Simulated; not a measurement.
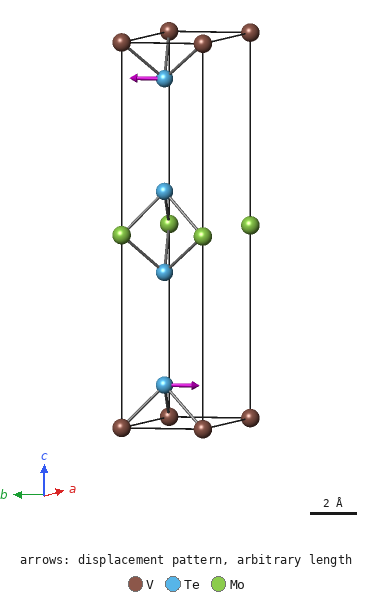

One vibrational mode of solid VTe4Mo (a generated structure) at the zone centre. The purple arrows give the relative displacements of the atoms. A ball-and-stick model of the cell of the calculation, seen from a free direction.

The calculation used DFT PBE, scalar-relativistic, plane waves, PAW.

The input:
```yaml
crystal:
  lattice:
    - [3.5781057409, 0.0, 0.0]
    - [-1.7890528704, 3.0987304691, 0.0]
    - [0.0, 0.0, 17.1397439085]
  atoms:
    - { symbol: V, position: [0.0, 0.0, 0.0], spin: -1.1 }
    - { symbol: Te, position: [0.3333333333, 0.6666666667, 0.3950050289] }
    - { symbol: Te, position: [0.3333333333, 0.6666666667, 0.8973867139] }
    - { symbol: Te, position: [0.3333333333, 0.6666666667, 0.1026132861] }
    - { symbol: Te, position: [0.3333333333, 0.6666666667, 0.6049949711] }
    - { symbol: Mo, position: [0.0, 0.0, 0.5] }
basis:
  ecutwfc: 420
kpoints:
  mp_grid: { grid: [12, 12, 2] }
hamiltonian:
  xc: pbe
scf:
  occupations: { method: gaussian, width: 0.01 }
output:
  eigenvalues: true
  populations: true
magnetization:
  spin_polarized: true
phonons:
  method: dfpt
  eigenvectors: true
  qmesh: [2, 2, 1]
  temperatures: { t_max: 1000, t_step: 100 }
  qpath:
    path:
      - [[0.0, 0.0, 0.0], [0.5, 0.0, 0.0], [0.33333333, 0.33333333, 0.0], [0.0, 0.0, 0.0], [0.0, 0.0, 0.5], [0.5, 0.0, 0.5], [0.33333333, 0.33333333, 0.5], [0.0, 0.0, 0.5]]
      - [[0.5, 0.0, 0.5], [0.5, 0.0, 0.0]]
      - [[0.33333333, 0.33333333, 0.5], [0.33333333, 0.33333333, 0.0]]
    npoints: 8
```

Launched with:
```bash
dft run input.yaml --threads 4 --pin off --max-ram 8192MiB --backend cpu --events-out ev --progress --plain --runs-dir out
```

Frequencies are those without the non-analytic (LO–TO) term.

What mode is this, and where does it lie in the spectrum?

This is the E″ mode (doubly degenerate; one member of the set is drawn) at 2.57 THz, optical level 3 of 10, counted from below, Raman-active by symmetry. The V and Mo atoms stay at rest; atoms of one kind move against one another, with no net shift of their sublattice.

Limits of the set-up: without a dispersion correction the spacing of layers or molecules that only dispersion holds together is unreliable.

The PBE phonon run behind this took 6.3 min on 4 threads of AMD EPYC 9R45 (Zen 5), with a peak memory of 4.7 GiB. The host was shared, so the time is rough. The program was a development build.
